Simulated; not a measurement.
# PtS$_{2}$: geometry relaxation (part 1 of 2)

PtS$_{2}$ (P6₃/mmc, 6 atoms in the cell), computed with DFT, r2SCAN+rVV10, plane waves, PAW, no spin polarisation.

The structure was built on a prototype by a generator. The geometry comes from this level: PBEsol. Figures and captions count atoms from 1; the log counts them from 0 in places.

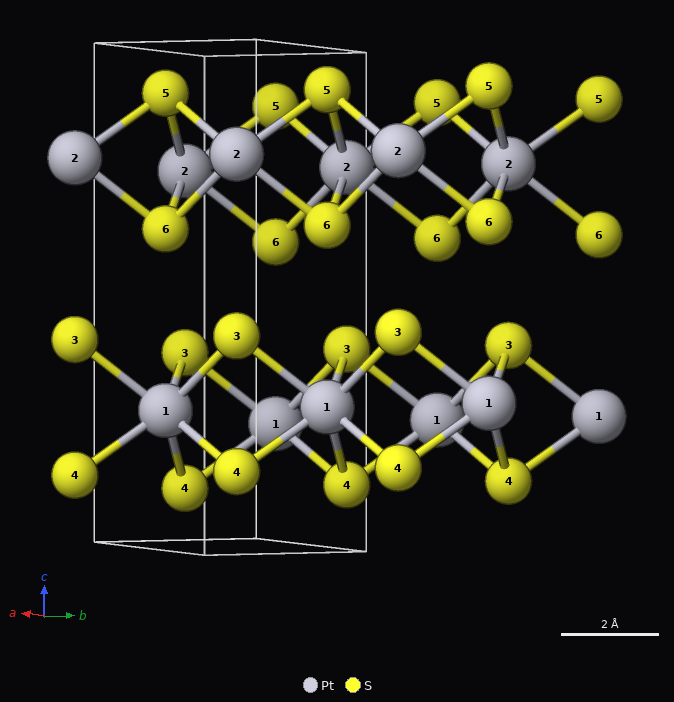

Figure 1. The input geometry (ball-and-stick view of the cell of the calculation, repeated 2 × 3 × 1, seen at an oblique angle; atoms are numbered from 1 in the order of the input). Near neighbours in the crystal (not all of them lie inside the picture): Pt has 6 S at 2.43 Å; S has 3 Pt at 2.43 Å.

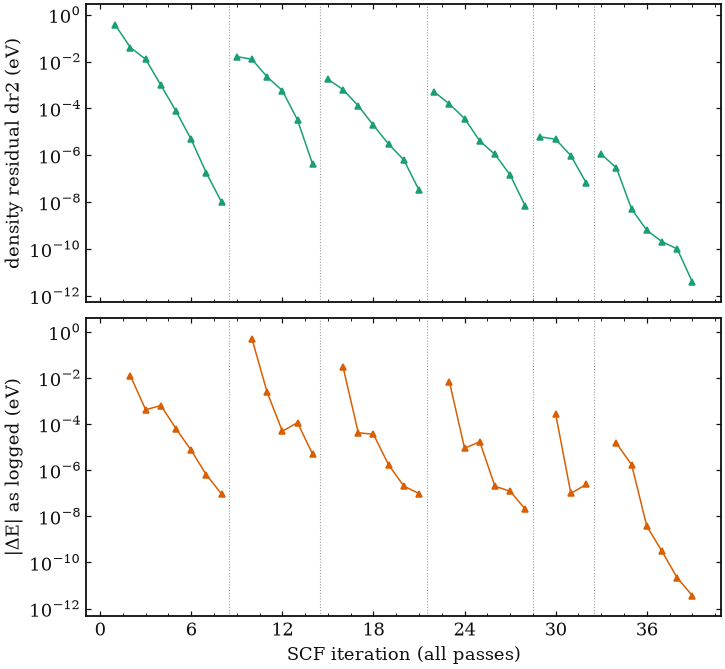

Figure 2. Convergence of the self-consistent field: density residual dr2 and size of the energy change against the SCF iteration. The dotted lines part the SCF passes of the relaxation: geometry steps, rejected trials and re-solves on a re-selected basis. The 6 passes take 4 to 8 iterations each, 39 in all.

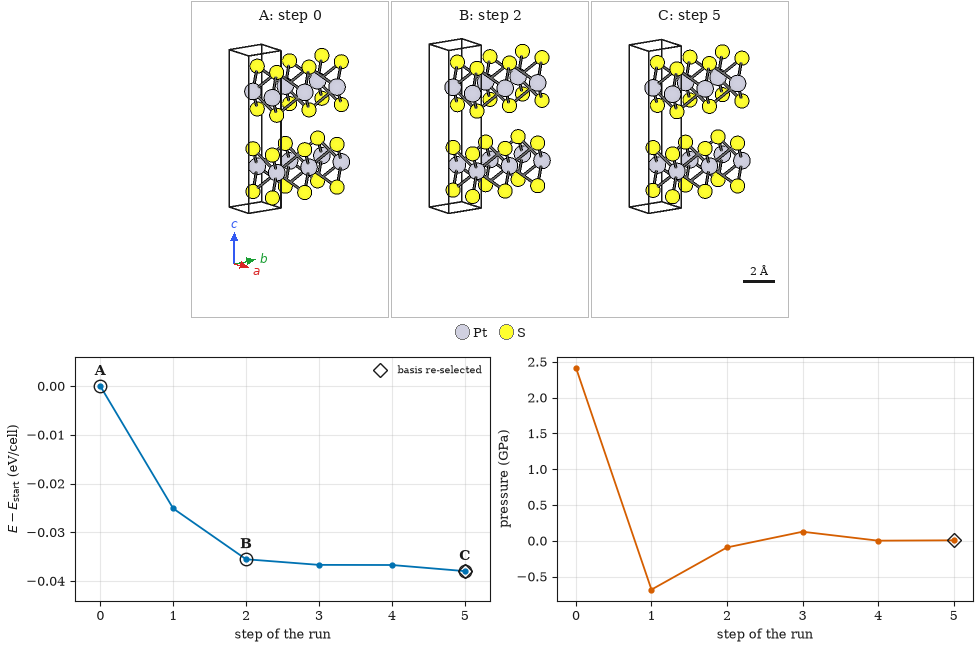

Figure 3. Frames of the relaxation (ball-and-stick view of the cell of the calculation, repeated 2 × 3 × 1, seen slightly off an axis) above the curves, on which the letters mark them (the first geometry is step 0 here and step 1 in the log).

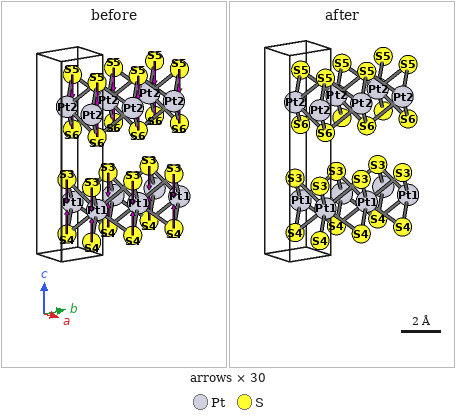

Figure 4. Before (left) and after (right) the relaxation, at one scale (ball-and-stick view of the cell of the calculation, repeated 2 × 3 × 1, seen slightly off an axis). The pink arrows give the displacements (without the part carried along by the change of the cell), magnified 30 times. Over 4 geometry steps the energy falls by 36.7 meV per cell of the calculation. Largest force component: 0.0052 eV/Å at the start, 0.00072 eV/Å at the end. Pressure: 2.42 GPa at the start and 0.01 GPa at the end. The largest moves relative to the cell, 0.043 Å, are those of S3, S4, S5 and S6. Pt stays in place. The volume changes by +4.1 %, with a = b 3.424 → 3.441 Å (+0.5 %), c 10.398 → 10.712 Å (+3.0 %). Distances before and after: Pt1–S3 2.430 → 2.438 Å. The space group stays P6_3/mmc (No. 194). A last SCF at the same geometry on a re-selected plane-wave basis shifts the energy by −1.3 meV per cell of the calculation. (Atoms are counted from 1 in the order of the input.)

These pictures come from the run below.

### Input
```yaml
crystal:
  lattice:
    - [3.4236251496, 0.0, 0.0]
    - [-1.7118125748, 2.9649463526, 0.0]
    - [0.0, 0.0, 10.3983263398]
  atoms:
    - { symbol: Pt, position: [0.3333333333, 0.6666666667, 0.25] }
    - { symbol: Pt, position: [0.6666666667, 0.3333333333, 0.75] }
    - { symbol: S, position: [0.6666666667, 0.3333333333, 0.3859071544] }
    - { symbol: S, position: [0.6666666667, 0.3333333333, 0.1140928456] }
    - { symbol: S, position: [0.3333333333, 0.6666666667, 0.8859071544] }
    - { symbol: S, position: [0.3333333333, 0.6666666667, 0.6140928456] }
kpoints:
  mp_grid: { grid: [12, 12, 2] }
hamiltonian:
  xc: r2scan
  dispersion: rvv10
scf:
  occupations: { method: fermi_dirac, width: 0.03 }
relax:
  f_tol: 0.01
  cell: {}
  max_steps: 120
```

Run as:
```bash
dft run input.yaml --threads 2 --pin off --max-ram 2211MiB --backend cpu --events-out ev --progress --plain --runs-dir out
```

### Log
```
Engine: dft, aarch64-unknown-linux-gnu
Pseudopotentials: kind: paw
Pseudopotential: Pt, paw, valence charge 18, recommended cutoff 500 eV (meta_gga), Pt.paw
Pseudopotential: S, paw, valence charge 6, recommended cutoff 500 eV (meta_gga), S.paw
Functional definition: r2SCAN+rVV10
  parameter k0 = 0.174
  parameter k1 = 0.065
  parameter a1 = 4.9479
  exchange = r2scan_x(k0 = k0, k1 = k1, a1 = a1)
  correlation = r2scan_c + rvv10(11.95, 0.0093)
Crystal: 6 atoms, lattice volume = 105.552 Å³
Basis set: ecut = 500 eV, 2701 PW (Γ), exchange–correlation on 120×120×360 points (64 copies of the dense FFT grid, shifted against one another)
Bands: 36, of which v1, the nominal top of the filled ones, is band 30 counted from 1 (29 counted from 0)
Symmetry: 24 space group operations
Space group: P63/mmc (ITA 194), of the structure as read, at distance tolerance 4.7e-5 Å
k-points: 38 of 288
Non-local potential: Pt, projectors of the file, l = 0: 3, l = 1: 2, l = 2: 2, l = 3: 1
Non-local potential: S, projectors of the file, l = 0: 2, l = 1: 2, l = 2: 2
PAW form: soft (Blöchl's): semilocal exchange-correlation on the pseudo side does not see the compensation charge
rVV10 density: all electrons in the spheres
PAW frozen core: Pt, regenerated for the run's functional (the file was generated under x = pbe(κ = 0.804, μ = 0.2195149727645171), c = pbe(β = 0.06672455060314922))
PAW frozen core: S, regenerated for the run's functional (the file was generated under x = pbe(κ = 0.804, μ = 0.2195149727645171), c = pbe(β = 0.06672455060314922))
PAW one-centre angular grid: Pt, 590 points (default); XC on 160 Gauss nodes
PAW one-centre angular grid: S, 302 points (default); XC on 160 Gauss nodes
Initial density: superposition of atomic densities (neutral atoms: chi_scale 0, normalization atom), corrected by the library's trained network
Initial wavefunctions: pseudopotential atomic-orbital guess
Functional: x = r2scan, c = r2scan + rvv10(b = 11.95, C = 0.0093); τ floored in thin density (d = 2e-4 eV/Å³)
SCF iter   1: F=—  HF=-28687.628865 eV  |F-HF|=—  |Δ(HF+E_count)|=         —  Δρ=1.64e-2  dr2=3.62e-1  dr2_τ=1.11e-1  ethr=1.77e-3  ⟨swp⟩=6.6  Hψ=5873  notcnv=0
preconditioner: auto → Resta (q_TF=auto, 2.483 Å⁻¹)  ε∞=9.1  [insulator: Δε(μ)=0.106 eV  Ē_g=8.439 eV  σ=0.030 eV  W_gap=0.60  n_scr=38 (ndim 8)  ℏωp=24.0 eV  f_vac=0.005  D(μ)=1.53/eV (n_scr^D=4)  ε∞_Penn≈9.1]
SCF iter   2: F=—  HF=-28687.616524 eV  |F-HF|=—  |Δ(HF+E_count)|=   1.23e-2  Δρ=7.33e-3  dr2=3.92e-2  dr2_τ=2.04e-2  ethr=6.03e-4  ⟨swp⟩=2.4  Hψ=2465  notcnv=0  defer=9
preconditioner: auto → Kerker (q_TF=auto, 2.483 Å⁻¹)  [metal: Δε(μ)=0.055 eV  Ē_g=8.399 eV  σ=0.030 eV  W_gap=0.39  n_scr=38 (ndim 8)  ℏωp=24.0 eV  f_vac=0.004  D(μ)=1.92/eV (n_scr^D=6)]
SCF iter   3: F=—  HF=-28687.616105 eV  |F-HF|=—  |Δ(HF+E_count)|=   4.19e-4  Δρ=4.13e-3  dr2=1.26e-2  dr2_τ=2.59e-4  ethr=6.53e-5  ⟨swp⟩=2.0  Hψ=1492  notcnv=0  defer=9
SCF iter   4: F=—  HF=-28687.615464 eV  |F-HF|=—  |Δ(HF+E_count)|=   6.41e-4  Δρ=6.26e-4  dr2=9.81e-4  dr2_τ=1.10e-5  ethr=2.10e-5  ⟨swp⟩=2.0  Hψ=2260  notcnv=0  defer=9
SCF iter   5: F=—  HF=-28687.615401 eV  |F-HF|=—  |Δ(HF+E_count)|=   6.32e-5  Δρ=2.07e-4  dr2=7.65e-5  dr2_τ=9.19e-6  ethr=1.63e-6  ⟨swp⟩=2.5  Hψ=2167  notcnv=0  defer=9
SCF iter   6: F=—  HF=-28687.615408 eV  |F-HF|=—  |Δ(HF+E_count)|=   7.26e-6  Δρ=6.14e-5  dr2=4.71e-6  dr2_τ=3.24e-7  ethr=1.28e-7  ⟨swp⟩=2.6  Hψ=2253  notcnv=0  defer=9
SCF iter   7: F=—  HF=-28687.615408 eV  |F-HF|=—  |Δ(HF+E_count)|=   6.29e-7  Δρ=1.34e-5  dr2=1.74e-7  dr2_τ=1.17e-8  ethr=7.84e-9  ⟨swp⟩=2.0  Hψ=2023  notcnv=0  defer=9
SCF iter   8: F=-28687.615409 eV  HF=-28687.615409 eV  |F-HF|=5.69e-9  |Δ(HF+E_count)|=   9.31e-8  Δρ=3.37e-6  dr2=9.92e-9  dr2_τ=5.37e-10  ethr=1.67e-10  ⟨swp⟩=4.0  Hψ=4629  notcnv=0
SCF 1 converged in 8 iterations: F = -28687.615409 eV  dr2 = 9.92e-9
  greatest PAW one-centre occupation: 1.000 electrons in one spin orbital (limit 2), on the Pt atom at site 1 (counted from 0), in its partial waves of l = 0
relax step   1: F+E_penalty+E_count = -28687.61540855 eV  Δ(F+E_penalty+E_count) = +0.000e0 eV  max|allowed force component| = 5.219e-3 eV/Å  Δτ_max = 0.0000 Å  P = +2.420 GPa  Ω = 105.552 Å³  (8 SCF iters, dr2 threshold 1.00e-7 eV, accepted)
Crystal: 6 atoms, lattice volume = 112.566 Å³
Basis set: ecut = 500 eV, 2835 PW (Γ), exchange–correlation on 120×120×360 points (64 copies of the dense FFT grid, shifted against one another)
rVV10 density: all electrons in the spheres
Initial density: handed on by an earlier stage of this run
Initial wavefunctions: those handed on with the density
iter 1 solved again at ethr=2.79e-5 eV; its pass at ethr=3.10e-3 eV (dr2=1.67e-2 eV) is discarded
SCF iter   1: F=—  HF=-28687.146284 eV  |F-HF|=—  |Δ(HF+E_count)|=         —  Δρ=5.01e-3  dr2=1.63e-2  dr2_τ=4.67e-1  ethr=2.79e-5  ⟨swp⟩=2.0  Hψ=7714  notcnv=0
preconditioner: auto → LDOS  [metal: Δε(μ)=0.034 eV  Ē_g=8.222 eV  σ=0.030 eV  W_gap=0.26  n_scr=38 (ndim 8)  ℏωp=23.2 eV  f_vac=0.014  D(μ)=3.60/eV (n_scr^D=38)  β→1.0]
SCF iter   2: F=—  HF=-28687.642988 eV  |F-HF|=—  |Δ(HF+E_count)|=   4.97e-1  Δρ=3.14e-3  dr2=1.25e-2  dr2_τ=6.97e-4  ethr=2.71e-5  ⟨swp⟩=3.0  Hψ=2920  notcnv=0
SCF iter   3: F=—  HF=-28687.640590 eV  |F-HF|=—  |Δ(HF+E_count)|=   2.40e-3  Δρ=1.28e-3  dr2=2.21e-3  dr2_τ=1.03e-4  ethr=2.08e-5  ⟨swp⟩=2.0  Hψ=2176  notcnv=0
SCF iter   4: F=—  HF=-28687.640639 eV  |F-HF|=—  |Δ(HF+E_count)|=   4.94e-5  Δρ=5.00e-4  dr2=5.75e-4  dr2_τ=6.47e-5  ethr=3.69e-6  ⟨swp⟩=2.0  Hψ=2160  notcnv=0
SCF iter   5: F=—  HF=-28687.640523 eV  |F-HF|=—  |Δ(HF+E_count)|=   1.16e-4  Δρ=1.40e-4  dr2=3.19e-5  dr2_τ=2.17e-6  ethr=9.58e-7  ⟨swp⟩=2.0  Hψ=2044  notcnv=0
SCF iter   6: F=-28687.640518 eV  HF=-28687.640518 eV  |F-HF|=9.74e-8  |Δ(HF+E_count)|=   4.84e-6  Δρ=1.84e-5  dr2=4.07e-7  dr2_τ=2.89e-8  ethr=1.00e-9  ⟨swp⟩=3.3  Hψ=5868  notcnv=0
SCF 2 converged in 6 iterations: F = -28687.640518 eV  dr2 = 4.07e-7
relax step   2: F+E_penalty+E_count = -28687.64051844 eV  Δ(F+E_penalty+E_count) = -2.511e-2 eV  max|allowed force component| = 5.238e-2 eV/Å  Δτ_max = 0.0734 Å  P = -0.682 GPa  Ω = 112.566 Å³  energy of the carried Pulay correction = -1.810e-3 eV  (6 SCF iters, dr2 threshold 6.00e-7 eV, accepted)
Crystal: 6 atoms, lattice volume = 110.556 Å³
Basis set: ecut = 500 eV, 2823 PW (Γ), exchange–correlation on 120×120×360 points (64 copies of the dense FFT grid, shifted against one another)
rVV10 density: all electrons in the spheres
iter 1 solved again at ethr=2.49e-6 eV; its pass at ethr=3.10e-3 eV (dr2=1.49e-3 eV) is discarded
SCF iter   1: F=—  HF=-28687.621159 eV  |F-HF|=—  |Δ(HF+E_count)|=         —  Δρ=1.52e-3  dr2=1.76e-3  dr2_τ=3.50e-2  ethr=2.49e-6  ⟨swp⟩=2.1  Hψ=7163  notcnv=0
preconditioner: auto → Kerker (q_TF=auto, 2.464 Å⁻¹)  [metal: Δε(μ)=0.049 eV  Ē_g=8.286 eV  σ=0.030 eV  W_gap=0.34  n_scr=38 (ndim 8)  ℏωp=23.4 eV  f_vac=0.008  D(μ)=2.08/eV (n_scr^D=6)]
SCF iter   2: F=—  HF=-28687.650861 eV  |F-HF|=—  |Δ(HF+E_count)|=   2.97e-2  Δρ=9.51e-4  dr2=6.30e-4  dr2_τ=1.01e-4  ethr=2.49e-6  ⟨swp⟩=2.1  Hψ=2739  notcnv=0
SCF iter   3: F=—  HF=-28687.650903 eV  |F-HF|=—  |Δ(HF+E_count)|=   4.24e-5  Δρ=4.93e-4  dr2=1.29e-4  dr2_τ=1.73e-5  ethr=1.05e-6  ⟨swp⟩=1.2  Hψ=1456  notcnv=0
SCF iter   4: F=—  HF=-28687.650939 eV  |F-HF|=—  |Δ(HF+E_count)|=   3.61e-5  Δρ=1.60e-4  dr2=1.90e-5  dr2_τ=2.12e-6  ethr=2.16e-7  ⟨swp⟩=2.5  Hψ=2454  notcnv=0
SCF iter   5: F=—  HF=-28687.650941 eV  |F-HF|=—  |Δ(HF+E_count)|=   1.71e-6  Δρ=4.18e-5  dr2=2.96e-6  dr2_τ=1.00e-7  ethr=3.16e-8  ⟨swp⟩=2.1  Hψ=1979  notcnv=0
SCF iter   6: F=—  HF=-28687.650941 eV  |F-HF|=—  |Δ(HF+E_count)|=   2.05e-7  Δρ=1.64e-5  dr2=6.38e-7  dr2_τ=9.69e-9  ethr=4.94e-9  ⟨swp⟩=1.9  Hψ=1880  notcnv=0
SCF iter   7: F=-28687.650941 eV  HF=-28687.650941 eV  |F-HF|=2.21e-8  |Δ(HF+E_count)|=   9.80e-8  Δρ=3.46e-6  dr2=3.24e-8  dr2_τ=1.21e-9  ethr=1.00e-9  ⟨swp⟩=4.0  Hψ=4332  notcnv=0
SCF 3 converged in 7 iterations: F = -28687.650941 eV  dr2 = 3.24e-8
relax step   3: F+E_penalty+E_count = -28687.65094089 eV  Δ(F+E_penalty+E_count) = -1.042e-2 eV  max|allowed force component| = 3.562e-2 eV/Å  Δτ_max = 0.0219 Å  P = -0.092 GPa  Ω = 110.556 Å³  energy of the carried Pulay correction = -1.306e-3 eV  (7 SCF iters, dr2 threshold 6.00e-7 eV, accepted)
Crystal: 6 atoms, lattice volume = 109.661 Å³
rVV10 density: all electrons in the spheres
iter 1 solved again at ethr=8.97e-7 eV; its pass at ethr=3.10e-3 eV (dr2=5.38e-4 eV) is discarded
```

Time and hardware: the r2SCAN+rVV10 relaxation behind this (6 atoms in its input) took 59 s of wall time on 2 threads of Arm Neoverse V2, with a peak memory of 0.83 GiB. The host was shared with other jobs. The program was a development build.
